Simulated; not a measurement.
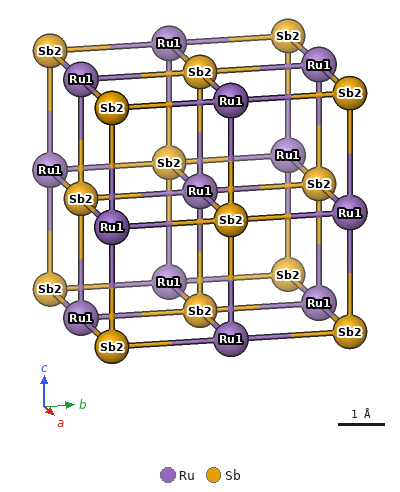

Fig. 1: The input geometry (ball-and-stick view of the cell 4 times as large as that of the calculation, set on its symmetry axes, seen slightly off an axis; atoms are numbered from 1 in the order of the input). An atom can appear more than once, as a periodic image.

## Single-point calculation, with input and output: SbRu

System: SbRu (2 atoms in the cell).
Method: DFT r2SCAN, scalar-relativistic, plane waves, PAW, no spin polarisation.

The structure was built on a prototype by a generator; it need not be a known phase. Figures and captions count atoms from 1; the log counts them from 0 in places.

Log:
```
Engine: dft, aarch64-unknown-linux-gnu
Pseudopotentials: kind: paw
Pseudopotential: Ru, paw, valence charge 16, recommended cutoff 500 eV (meta_gga), Ru.paw
Pseudopotential: Sb, paw, valence charge 15, recommended cutoff 500 eV (meta_gga), Sb.paw
Functional definition: r2SCAN
  parameter k0 = 0.174
  parameter k1 = 0.065
  parameter a1 = 4.9479
  exchange = r2scan_x(k0 = k0, k1 = k1, a1 = a1)
  correlation = r2scan_c
Crystal: 2 atoms, lattice volume = 39.031 Å³
Basis set: ecut = 500 eV, 965 PW (Γ), exchange–correlation on 120×120×120 points (64 copies of the dense FFT grid, shifted against one another)
Bands: 20, of which v1, the nominal top of the filled ones, is band 16 counted from 1 (15 counted from 0)
Symmetry: 48 space group operations
Space group: Fm-3m (ITA 225), of the structure as read, at distance tolerance 3.4e-5 Å
k-points: 72 of 1728
Non-local potential: Ru, projectors of the file, l = 0: 3, l = 1: 2, l = 2: 2, l = 3: 1
Non-local potential: Sb, projectors of the file, l = 0: 2, l = 1: 2, l = 2: 2, l = 3: 2
PAW form: soft (Blöchl's): semilocal exchange-correlation on the pseudo side does not see the compensation charge
PAW frozen core: Ru, regenerated for the run's functional (the file was generated under x = pbe(κ = 0.804, μ = 0.2195149727645171), c = pbe(β = 0.06672455060314922))
PAW frozen core: Sb, regenerated for the run's functional (the file was generated under x = pbe(κ = 0.804, μ = 0.2195149727645171), c = pbe(β = 0.06672455060314922))
PAW one-centre angular grid: Ru, 590 points (default); XC on 160 Gauss nodes
PAW one-centre angular grid: Sb, 590 points (default); XC on 160 Gauss nodes
Initial density: superposition of atomic densities (neutral atoms: chi_scale 0, normalization atom), corrected by the library's trained network
Initial wavefunctions: pseudopotential atomic-orbital guess
Functional: x = r2scan, c = r2scan; τ floored in thin density (d = 2e-4 eV/Å³)
SCF iter   1: F=—  HF=-12389.007633 eV  |F-HF|=—  |Δ(HF+E_count)|=         —  Δρ=9.23e-3  dr2=1.75e-2  dr2_τ=2.24e-2  ethr=1.77e-3  ⟨swp⟩=5.9  Hψ=6722  notcnv=0
preconditioner: auto → Kerker (q_TF=auto, 2.626 Å⁻¹)  [metal: Δε(μ)=0.014 eV  Ē_g=8.427 eV  σ=0.050 eV  W_gap=0.16  n_scr=14 (ndim 8)  ℏωp=21.4 eV  f_vac=0.000  D(μ)=3.05/eV (n_scr^D=26)]
SCF iter   2: F=—  HF=-12389.044104 eV  |F-HF|=—  |Δ(HF+E_count)|=   3.65e-2  Δρ=5.75e-3  dr2=4.43e-3  dr2_τ=3.22e-4  ethr=5.66e-5  ⟨swp⟩=2.0  Hψ=2790  notcnv=0  defer=27
SCF iter   3: F=—  HF=-12389.045699 eV  |F-HF|=—  |Δ(HF+E_count)|=   1.59e-3  Δρ=1.02e-3  dr2=3.49e-4  dr2_τ=6.22e-5  ethr=1.43e-5  ⟨swp⟩=2.1  Hψ=2215  notcnv=0  defer=27
SCF iter   4: F=—  HF=-12389.045787 eV  |F-HF|=—  |Δ(HF+E_count)|=   8.75e-5  Δρ=3.27e-4  dr2=4.34e-5  dr2_τ=2.81e-6  ethr=1.13e-6  ⟨swp⟩=2.2  Hψ=1891  notcnv=0  defer=27
SCF iter   5: F=—  HF=-12389.045806 eV  |F-HF|=—  |Δ(HF+E_count)|=   1.95e-5  Δρ=1.24e-4  dr2=8.36e-6  dr2_τ=3.16e-7  ethr=1.40e-7  ⟨swp⟩=2.2  Hψ=1991  notcnv=0  defer=27
SCF iter   6: F=—  HF=-12389.045807 eV  |F-HF|=—  |Δ(HF+E_count)|=   1.10e-6  Δρ=3.33e-5  dr2=5.28e-7  dr2_τ=2.06e-8  ethr=2.70e-8  ⟨swp⟩=2.0  Hψ=1898  notcnv=0  defer=27
SCF iter   7: F=-12389.045807 eV  HF=-12389.045807 eV  |F-HF|=1.60e-8  |Δ(HF+E_count)|=   9.87e-8  Δρ=8.07e-6  dr2=3.23e-8  dr2_τ=5.82e-10  ethr=3.23e-10  ⟨swp⟩=11.1  Hψ=9965  notcnv=0
SCF 1 converged in 7 iterations: F = -12389.045807 eV  dr2 = 3.23e-8
  greatest PAW one-centre occupation: 1.000 electrons in one spin orbital (limit 2), on the Ru atom at site 0 (counted from 0), in its partial waves of l = 1
```

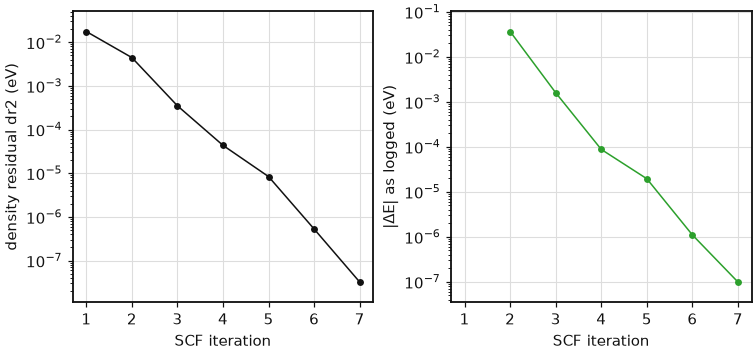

Fig. 2: Convergence of the self-consistent field: density residual dr2 and size of the energy change against the SCF iteration. The residual falls at every step.

```
SCF converged after 7 iterations
Free energy (F): -12389.045807 eV
Harris-Foulkes:  -12389.045807 eV  (|F-HF|=1.60e-8)
Internal energy: -12389.041807 eV  (E = F + TS)
E sigma→0 (E₀):  -12389.043807 eV
Entropy (-TS):   -0.004000 eV (-2.000 meV/atom)
Fermi energy:    15.841666 eV
--- Per-component energies (eV) ---
  E_band       = -264.739302
  E_kinetic    = 726.323360
  E_local      = -2949.298600  (includes V_loc(G=0)·N_el)
  E_nonlocal   = 712.957947
  E_hartree    = 1166.111628
  E_xc         = -311.321671
  E_vxc        = -369.246843  (∫ρ·V_xc dr)
  E_paw        = -8085.871690  (= ΣΔE_a)
  E_vpaw       = -743.398836  (= ΣTr[D̂ρ^β])
  E_aug_tail   = 0.000099  (compensation charges beyond the density's cutoff)
  E_vtau       = 25.706009  (kinetic-family band-sum trace: ∫τ·v_τ [+ j·A + Jᵃ·Aᵃ] dr)
  E_ewald      = -3648.137962
  E_core_change = 0.195081  (= ΣΔE_core)
  E_smearing   = -0.004000  (= −TS)
  E_closure    = 0.000000  (closes the sum)
  Σ components = -12389.045807   (vs F -12389.045807, Δ=0.00e0)
--- Forces (eV/Å), atoms counted from 1 ---
  atom   1  Ru     0.00000000    -0.00000000    -0.00000000
  atom   2  Sb    -0.00000000    -0.00000000    -0.00000000
  max |Σ_I F_I| component: 6.39e-29 eV/Å
--- Stress (GPa, compression-positive) ---
       -2.495088       0.000000      -0.000000
        0.000000      -2.495088       0.000000
        0.000000      -0.000000      -2.495088
  P = ⅓ Tr σ = -2.4951 GPa (-24.951 kbar)
--- Band table (eV; the first three rows and the last of 72) ---
  k-point 0: bands = ["-58.1298", "-27.4403", "-27.4403", "-27.4403", "-14.1619", "-14.1619", "-14.1079", "-14.1079", "-14.1079", "3.3223", "13.8827", "13.8827", "13.8827", "14.2285", "14.2285", "17.6675", "17.6675", "17.6675", "24.1829", "24.5607"]
  k-point 1: bands = ["-58.1297", "-27.4425", "-27.4409", "-27.4409", "-14.1600", "-14.1600", "-14.1072", "-14.1067", "-14.1067", "3.4359", "13.7054", "13.8289", "13.8289", "14.0779", "14.0779", "17.2674", "18.0251", "18.0251", "24.4691", "24.7443"]
  k-point 2: bands = ["-58.1294", "-27.4485", "-27.4426", "-27.4426", "-14.1549", "-14.1549", "-14.1055", "-14.1035", "-14.1035", "3.7708", "13.1183", "13.3461", "13.3461", "14.1689", "14.1689", "16.5391", "18.8524", "18.8524", "23.9271", "25.8257"]
  k-point 71: bands = ["-58.1277", "-27.4600", "-27.4600", "-27.4561", "-14.1584", "-14.1361", "-14.0968", "-14.0968", "-14.0768", "6.1219", "11.6540", "11.6540", "11.8293", "15.3678", "15.5222", "15.5222", "16.0688", "16.7634", "25.1107", "25.5539"]
--- Löwdin populations: 2 sites ---
  site symbol       q [e]
     0     Ru     16.2150
     1     Sb     14.6870
  spilling = 0.003161 (of n_electrons = 31.000000)
```

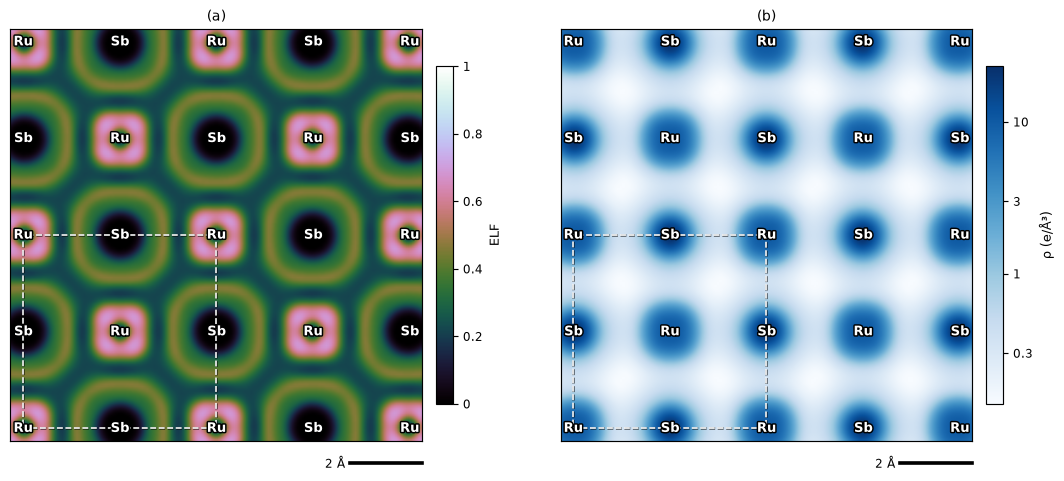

Fig. 3: (a) ELF; (b) valence electron density on the (100) plane of the conventional cell. The section cuts through Ru and Sb sites. Sb–Ru (2.69 Å): ρ at the midpoint is about 0.39 e/Å³; the ELF is about 0.40 at the midpoint, as expected for nearly free electrons, as in a simple metal. Away from the nuclei the density in this plane falls to 0.14 e/Å³ at its lowest. The strong features right at Ru lie inside the PAW spheres (semicore, d or f shells) and say nothing about bonding. Core electrons are frozen (PAW), so the fields are smoothed inside the atomic spheres.

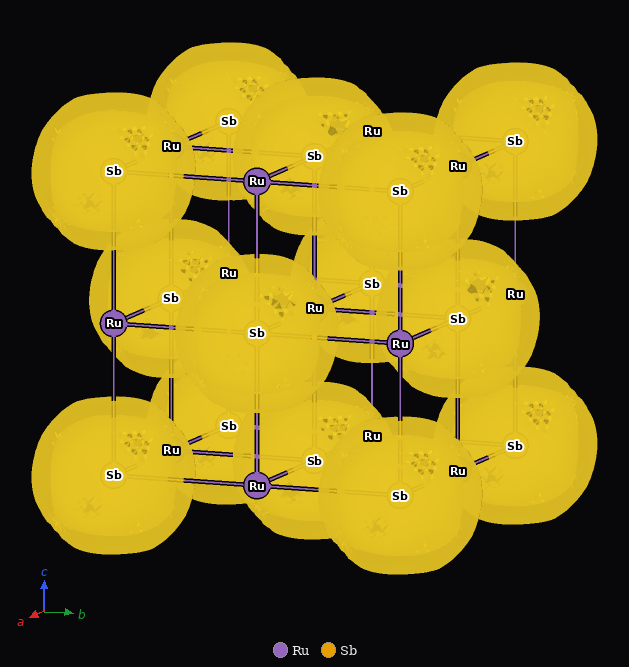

Fig. 4: Isosurface of the ELF at 0.4 (yellow), seen slightly off an axis. Only the valence region is drawn (cores and ρ < 0.01 e/Å³ removed). Sticks mark near contacts. The outline is the cell set on symmetry axes.

The run was set up as follows.

Input:
```yaml
crystal:
  lattice:
    - [0.0, 2.6923224607, 2.6923224607]
    - [2.6923224607, 0.0, 2.6923224607]
    - [2.6923224607, 2.6923224607, 0.0]
  atoms:
    - { symbol: Ru, position: [0.5, 0.5, 0.5] }
    - { symbol: Sb, position: [0.0, 0.0, 0.0] }
basis:
  ecutwfc: 500
  ecutrho_ratio: 4
kpoints:
  mp_grid: { grid: [12, 12, 12] }
hamiltonian:
  xc: r2scan
scf:
  occupations: { method: gaussian, width: 0.05 }
output:
  forces: true
  stress: true
  eigenvalues: true
  populations: true
  write_density: true
  write_potential: true
  elf: true
  volumetric_format: npy
```

Command:
```bash
dft run input.yaml --threads 2 --pin off --max-ram 2662MiB --backend cpu --events-out ev --progress --plain --runs-dir out
```

Results in brief:

```csv
quantity,value
outcome,converged
space group (tolerance 0.01 Å),Fm-3m (225)
electrons treated,31
free energy,−12389.0458 eV
Fermi energy,15.842 eV
gap on the k-point mesh,none (metallic)
pressure,−2.50 GPa
largest force (length of the vector),under 0.001 eV/Å
hardware,"2 threads of Arm Neoverse V1, 24 GiB of memory available, shared host"
wall time,5 s (CPU time 9.8 s)
peak memory,0.47 GiB
```
